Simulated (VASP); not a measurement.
**Band-structure calculation, with input and output: ZnO**

The run: band-structure calculation of ZnO (P6₃/mmc, 4 atoms in the cell). Method and program: DFT, r2SCAN, plane waves, PAW (VASP 6.6.1).

The structure was built on a prototype by a generator. The geometry comes from this level: r2SCAN (a point of a series of strains). It belongs to a series of runs on one base structure; here: hydrostatic strain +2.3%.

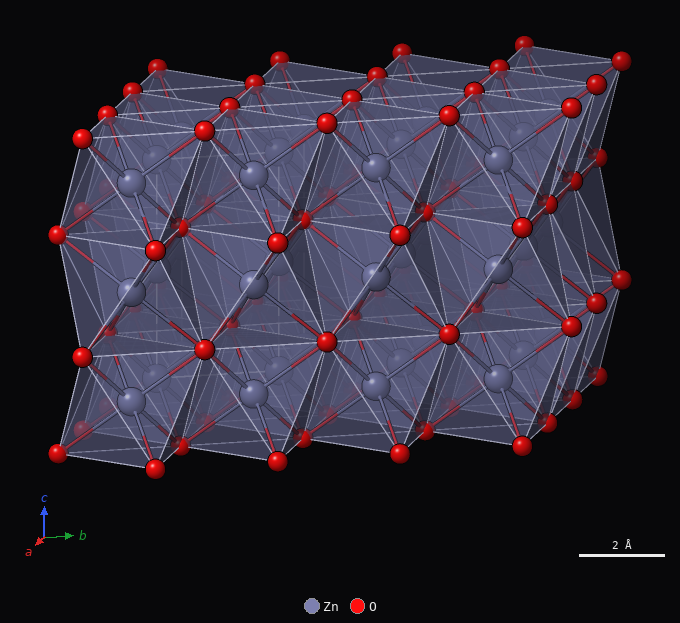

Fig. 1: The structure (polyhedral view of the cell of the calculation, repeated 2 × 3 × 1, seen at an oblique angle; polyhedra are completed across the faces of the cell).

### INCAR
```
ENCUT = 520.000000
SIGMA = 0.010000
EDIFF = 1.00e-07
ALGO = Normal
METAGGA = R2SCAN
PREC = Accurate
IBRION = -1
ISIF = 2
ISMEAR = 0
NBANDS = 26
NELM = 120
NSW = 0
LASPH = .TRUE.
LCHARG = .FALSE.
LWAVE = .FALSE.
LREAL = .FALSE.
```

### KPOINTS
```
KPOINTS created by Atomic Simulation Environment
0
Gamma
12 12 6
0 0 0
```

### KPOINTS_OPT
```
special points
6
Reciprocal
0.0000000000 0.0000000000 0.0000000000 1
0.5000000000 0.0000000000 0.0000000000 1
0.3333333333 0.3333333333 0.0000000000 1
0.0000000000 0.0000000000 0.5000000000 1
0.5000000000 0.0000000000 0.5000000000 1
0.3333333333 0.3333333333 0.5000000000 1
```

### POSCAR
```
Zn O
 1.0000000000000000
     3.0447329548520456   -0.0000000000288675    0.0000000000000000
    -1.5223664774010228    2.6368160866559638    0.0000000000000000
     0.0000000000000000    0.0000000000000000    5.2424986338000004
 Zn  O
   2   2
Cartesian
  0.0000000000000000  0.0000000000000000  0.0000000000000000
  0.0000000000000000  0.0000000000000000  2.6212493169000006
  0.0000000000166668  1.7578773910943535  1.3106246584500003
  1.5223664774343566  0.8789386955327431  3.9318739753500007
```

Machine: 1 CPU thread, shared host.

Command:
```bash
mpirun -np 1 vasp_std
```

### OSZICAR
```
N       E                     dE             d eps       ncg     rms          rms(c)
DAV:   1     0.266252222859E+03    0.26625E+03   -0.18867E+04  4072   0.212E+03
DAV:   2    -0.153855204792E+02   -0.28164E+03   -0.26470E+03  4236   0.421E+02
DAV:   3    -0.446777425189E+02   -0.29292E+02   -0.28898E+02  4368   0.137E+02
DAV:   4    -0.452148320431E+02   -0.53709E+00   -0.53595E+00  4278   0.187E+01
DAV:   5    -0.452171380322E+02   -0.23060E-02   -0.23059E-02  4200   0.127E+00    0.118E+01
DAV:   6    -0.351939902947E+02    0.10023E+02   -0.47427E+00  5150   0.706E+01    0.891E+00
DAV:   7    -0.354191562947E+02   -0.22517E+00   -0.32513E+00  4072   0.173E+01    0.459E+00
DAV:   8    -0.354604408370E+02   -0.41285E-01   -0.18960E-01  5586   0.597E+00    0.199E+00
DAV:   9    -0.354495645302E+02    0.10876E-01   -0.66458E-02  5040   0.282E+00    0.224E-01
DAV:  10    -0.354497187212E+02   -0.15419E-03   -0.94868E-03  4810   0.119E+00    0.104E-01
DAV:  11    -0.354503360515E+02   -0.61733E-03   -0.26537E-03  4012   0.494E-01    0.905E-02
DAV:  12    -0.354500817440E+02    0.25431E-03   -0.27078E-04  4750   0.163E-01    0.187E-02
DAV:  13    -0.354500613406E+02    0.20403E-04   -0.61446E-05  4192   0.742E-02    0.461E-03
DAV:  14    -0.354500584341E+02    0.29065E-05   -0.16843E-06  5580   0.229E-02    0.455E-03
DAV:  15    -0.354500569509E+02    0.14832E-05   -0.27584E-07  3214   0.674E-03    0.262E-03
DAV:  16    -0.354500573375E+02   -0.38661E-06   -0.30908E-07  3730   0.471E-03    0.542E-04
DAV:  17    -0.354500571889E+02    0.14862E-06   -0.14262E-08  2000   0.198E-03    0.393E-04
DAV:  18    -0.354500572779E+02   -0.89020E-07   -0.18137E-08  1994   0.123E-03
   1 F= -.35450057E+02 E0= -.35450057E+02  d E =-.112492E-43
       N       E                     dE             ncg
DAV:   1     0.558773381227E+04   -0.54949E+04      312
DAV:   2     0.387615928115E+04   -0.17116E+04      328
DAV:   3     0.370753893629E+04   -0.16862E+03      340
DAV:   4     0.370453970903E+04   -0.29992E+01      344
DAV:   5     0.370452928354E+04   -0.10425E-01      332
DAV:   6     0.370452921633E+04   -0.67205E-04      324
DAV:   7     0.370452921571E+04   -0.62512E-06      356
DAV:   8     0.370452921570E+04   -0.69185E-08      234
```

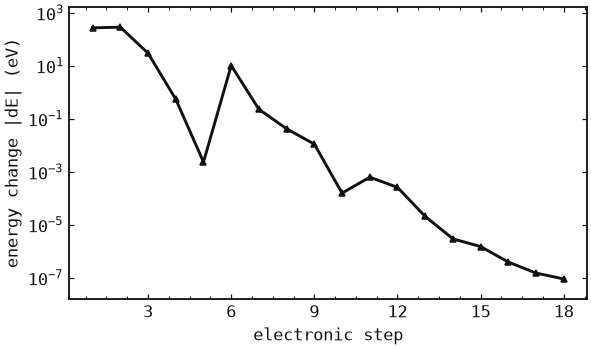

Fig. 2: Convergence of the self-consistent field: energy change |dE| against the electronic step. It takes 18 electronic steps. The density is held fixed in the first few steps, and dE rises again when its update begins.

### Parts of OUTCAR
```
k-points           NKPTS =     76   k-points in BZ     NKDIM =     76   number of bands    NBANDS=     26

   NELECT =      36.0000    total number of electrons

   dimension x,y,z NGX =    24 NGY =   24 NGZ =   40
   dimension x,y,z NGXF=    48 NGYF=   48 NGZF=   80

  energy-cutoff  :      520.00
  volume of cell :       42.09
      direct lattice vectors                 reciprocal lattice vectors
     3.044732955 -0.000000000  0.000000000     0.328436029  0.189622630  0.000000000
    -1.522366477  2.636816087  0.000000000     0.000000000  0.379245259  0.000000000
     0.000000000  0.000000000  5.242498634     0.000000000  0.000000000  0.190748738

 k-points in reciprocal lattice and weights: KPOINTS created by Atomic Simulation Env
   0.00000000  0.00000000  0.00000000       0.001
   0.08333333  0.00000000  0.00000000       0.007
   0.16666667  0.00000000  0.00000000       0.007
   0.25000000  0.00000000  0.00000000       0.007
   0.33333333  0.00000000  0.00000000       0.007
   0.41666667  0.00000000  0.00000000       0.007
   0.50000000  0.00000000  0.00000000       0.003
   0.08333333  0.08333333  0.00000000       0.007
   0.16666667  0.08333333  0.00000000       0.014
   0.25000000  0.08333333  0.00000000       0.014
   0.33333333  0.08333333  0.00000000       0.014
   0.41666667  0.08333333  0.00000000       0.014
   0.16666667  0.16666667  0.00000000       0.007
   0.25000000  0.16666667  0.00000000       0.014
   0.33333333  0.16666667  0.00000000       0.014
   0.41666667  0.16666667  0.00000000       0.007
   0.25000000  0.25000000  0.00000000       0.007
   0.33333333  0.25000000  0.00000000       0.014
   0.33333333  0.33333333  0.00000000       0.002
   0.00000000  0.00000000  0.16666667       0.002
   0.08333333  0.00000000  0.16666667       0.014
   0.16666667  0.00000000  0.16666667       0.014
   0.25000000  0.00000000  0.16666667       0.014
   0.33333333  0.00000000  0.16666667       0.014
   0.41666667  0.00000000  0.16666667       0.014
   0.50000000  0.00000000  0.16666667       0.007
   0.08333333  0.08333333  0.16666667       0.014
   0.16666667  0.08333333  0.16666667       0.028
   0.25000000  0.08333333  0.16666667       0.028
   0.33333333  0.08333333  0.16666667       0.028
   0.41666667  0.08333333  0.16666667       0.028
   0.16666667  0.16666667  0.16666667       0.014
   0.25000000  0.16666667  0.16666667       0.028
   0.33333333  0.16666667  0.16666667       0.028
   0.41666667  0.16666667  0.16666667       0.014
   0.25000000  0.25000000  0.16666667       0.014
   0.33333333  0.25000000  0.16666667       0.028
   0.33333333  0.33333333  0.16666667       0.005
   0.00000000  0.00000000  0.33333333       0.002
   0.08333333  0.00000000  0.33333333       0.014
   0.16666667  0.00000000  0.33333333       0.014
   0.25000000  0.00000000  0.33333333       0.014
   0.33333333  0.00000000  0.33333333       0.014
   0.41666667  0.00000000  0.33333333       0.014
   0.50000000  0.00000000  0.33333333       0.007
   0.08333333  0.08333333  0.33333333       0.014
   0.16666667  0.08333333  0.33333333       0.028
   0.25000000  0.08333333  0.33333333       0.028
   0.33333333  0.08333333  0.33333333       0.028
   0.41666667  0.08333333  0.33333333       0.028
   0.16666667  0.16666667  0.33333333       0.014
   0.25000000  0.16666667  0.33333333       0.028
   0.33333333  0.16666667  0.33333333       0.028
   0.41666667  0.16666667  0.33333333       0.014
   0.25000000  0.25000000  0.33333333       0.014
   0.33333333  0.25000000  0.33333333       0.028
   0.33333333  0.33333333  0.33333333       0.005
   0.00000000  0.00000000  0.50000000       0.001
   0.08333333  0.00000000  0.50000000       0.007
   0.16666667  0.00000000  0.50000000       0.007
   0.25000000  0.00000000  0.50000000       0.007
   0.33333333  0.00000000  0.50000000       0.007
   0.41666667  0.00000000  0.50000000       0.007
   0.50000000  0.00000000  0.50000000       0.003
   0.08333333  0.08333333  0.50000000       0.007
   0.16666667  0.08333333  0.50000000       0.014
   0.25000000  0.08333333  0.50000000       0.014
   0.33333333  0.08333333  0.50000000       0.014
   0.41666667  0.08333333  0.50000000       0.014
   0.16666667  0.16666667  0.50000000       0.007
   0.25000000  0.16666667  0.50000000       0.014
   0.33333333  0.16666667  0.50000000       0.014
   0.41666667  0.16666667  0.50000000       0.007
   0.25000000  0.25000000  0.50000000       0.007
   0.33333333  0.25000000  0.50000000       0.014
   0.33333333  0.33333333  0.50000000       0.002

 E-fermi :   1.7586

 k-point     1 :       0.0000    0.0000    0.0000
  band No.  band energies     occupation
      1     -17.2644      2.00000
      2     -16.2607      2.00000
      3      -5.2698      2.00000
      4      -4.0612      2.00000
      5      -4.0611      2.00000
      6      -3.8838      2.00000
      7      -3.2949      2.00000
      8      -3.2949      2.00000
      9      -3.2501      2.00000
     10      -3.2500      2.00000
     11      -2.8764      2.00000
     12      -2.8763      2.00000
     13      -1.9027      2.00000
     14       0.2366      2.00000
     15       0.6166      2.00000
     16       0.6166      2.00000
     17       1.6637      2.00000
     18       1.6638      2.00000
     19       2.6623      0.00000
     20       7.8404      0.00000
     21      10.5943      0.00000
     22      16.2058      0.00000
     23      16.2060      0.00000
     24      18.3886      0.00000
     25      20.0804      0.00000
     26      20.1346      0.00000

 k-point     2 :       0.0833    0.0000    0.0000
  band No.  band energies     occupation
      1     -17.2037      2.00000
      2     -16.2392      2.00000
      3      -5.1590      2.00000
      4      -4.0466      2.00000
      5      -4.0422      2.00000
      6      -3.8846      2.00000
      7      -3.3338      2.00000
      8      -3.3056      2.00000
      9      -3.3052      2.00000
     10      -3.2268      2.00000
     11      -2.9131      2.00000
     12      -2.8790      2.00000
     13      -1.9029      2.00000
     14       0.0110      2.00000
     15       0.3389      2.00000
     16       0.5620      2.00000
     17       1.3457      2.00000
     18       1.6396      2.00000
     19       3.3311      0.00000
     20       8.2397      0.00000
     21      10.4963      0.00000
     22      15.2502      0.00000
     23      16.3380      0.00000
     24      18.6300      0.00000
     25      18.8264      0.00000
     26      19.1459      0.00000

 k-point     3 :       0.1667    0.0000    0.0000
  band No.  band energies     occupation
      1     -17.0317      2.00000
      2     -16.1806      2.00000
      3      -4.8470      2.00000
      4      -4.0207      2.00000
      5      -3.9856      2.00000
      6      -3.9096      2.00000
      7      -3.4667      2.00000
      8      -3.4535      2.00000
      9      -3.3131      2.00000
     10      -3.1625      2.00000
     11      -2.9815      2.00000
     12      -2.8862      2.00000
     13      -1.9025      2.00000
     14      -0.8947      2.00000
     15       0.3866      2.00000
     16       0.5639      2.00000
     17       0.5819      2.00000
     18       1.5979      2.00000
     19       4.5120      0.00000
     20       9.1810      0.00000
     21      10.2067      0.00000
     22      13.7252      0.00000
     23      16.4075      0.00000
     24      16.6754      0.00000
     25      17.0413      0.00000
     26      17.9213      0.00000

 k-point     4 :       0.2500    0.0000    0.0000
  band No.  band energies     occupation
      1     -16.7793      2.00000
      2     -16.1033      2.00000
      3      -4.4323      2.00000
      4      -4.1256      2.00000
      5      -4.0235      2.00000
      6      -3.8774      2.00000
      7      -3.6185      2.00000
      8      -3.5789      2.00000
      9      -3.2633      2.00000
     10      -3.0735      2.00000
     11      -3.0407      2.00000
     12      -2.8953      2.00000
     13      -1.9013      2.00000
     14      -1.5099      2.00000
     15      -0.3696      2.00000
     16       0.0986      2.00000
     17       0.8322      2.00000
     18       1.5805      2.00000
     19       5.7098      0.00000
     20       9.7411      0.00000
     21      10.1395      0.00000
     22      12.4793      0.00000
     23      14.5005      0.00000
     24      15.6155      0.00000
     25      16.7155      0.00000
     26      17.0766      0.00000

 k-point     5 :       0.3333    0.0000    0.0000
  band No.  band energies     occupation
      1     -16.4972      2.00000
      2     -16.0358      2.00000
      3      -4.6118      2.00000
      4      -4.2333      2.00000
      5      -4.0662      2.00000
      6      -3.7934      2.00000
      7      -3.5468      2.00000
      8      -3.3752      2.00000
      9      -3.1404      2.00000
     10      -3.0787      2.00000
     11      -2.9858      2.00000
     12      -2.9009      2.00000
     13      -1.9032      2.00000
     14      -1.7672      2.00000
     15      -1.2716      2.00000
     16      -0.2341      2.00000
     17       0.9686      2.00000
     18       1.5880      2.00000
     19       6.7962      0.00000
     20       9.1655      0.00000
     21      10.2001      0.00000
     22      12.2616      0.00000
     23      13.1604      0.00000
     24      14.6402      0.00000
     25      15.7996      0.00000
     26      17.4059      0.00000

 [... the levels of 70 k-points are left out ...]

 k-point    76 :       0.3333    0.3333    0.5000
  band No.  band energies     occupation
      1     -15.9847      2.00000
      2     -15.9847      2.00000
      3      -4.2557      2.00000
      4      -4.2557      2.00000
      5      -3.8688      2.00000
      6      -3.8688      2.00000
      7      -3.7486      2.00000
      8      -3.7486      2.00000
      9      -3.1455      2.00000
     10      -3.1455      2.00000
     11      -2.7959      2.00000
     12      -2.7959      2.00000
     13      -2.1113      2.00000
     14      -2.1113      2.00000
     15      -1.5012      2.00000
     16      -1.5012      2.00000
     17       1.3331      2.00000
     18       1.3331      2.00000
     19       9.2910      0.00000
     20       9.2910      0.00000
     21      10.0388      0.00000
     22      10.0388      0.00000
     23      13.0454      0.00000
     24      13.0454      0.00000
     25      15.7144      0.00000
     26      15.7144      0.00000

  Total       -2.4621968     -2.4621968     -2.9075493     -0.0000000      0.0000000      0.0000000
  in kB      -93.7272694    -93.7272694   -110.6802918     -0.0000000      0.0000000      0.0000000
  external PRESSURE =     -99.3782768 kB  Pullay stress =       0.0000000 kB

 POSITION                                       TOTAL-FORCE (eV/Angst)
 -----------------------------------------------------------------------------------
      0.00000      0.00000      0.00000        -0.000000     -0.000000     -0.000000
      0.00000      0.00000      2.62125        -0.000000     -0.000000     -0.000000
      0.00000      1.75788      1.31062         0.000000     -0.000000      0.000000
      1.52237      0.87894      3.93187        -0.000000      0.000000      0.000000
 -----------------------------------------------------------------------------------
    total drift:                                0.000000     -0.000000     -0.000000

  FREE ENERGIE OF THE ION-ELECTRON SYSTEM (eV)
  ---------------------------------------------------
  free  energy   TOTEN  =       -35.4500572779 eV

  energy  without entropy=      -35.4500572779  energy(sigma->0) =      -35.45005728
```

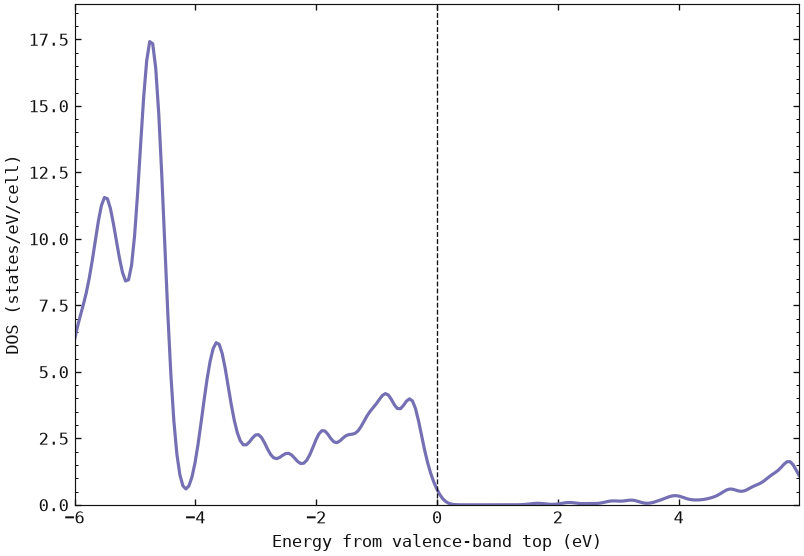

Fig. 3: Density of states (the curve is built from the levels of the k mesh with Gaussians 0.3 eV wide, which also blur the band edges), with energies from the valence-band top. There is a gap of 1.00 eV on the k-point mesh. Small ripples come from the finite k-point mesh.

### Results in brief

| quantity | value |
| --- | --- |
| outcome | converged |
| space group (tolerance 0.01 Å) | P6₃/mmc (194) |
| electrons treated | 36 |
| free energy | −35.4501 eV |
| Fermi energy | 1.759 eV |
| band gap | 1.00 eV |
| pressure | −9.94 GPa |
| largest force (length of the vector) | under 0.001 eV/Å |
| wall time | 4.4 min |
| peak memory | 0.25 GiB |

### Remarks

The cell is under a tension of 9.9 GPa at this level, so it is not at its volume of zero pressure.

Hardware: one MPI rank of Intel Xeon Platinum 8488C. The machine was shared with other jobs.
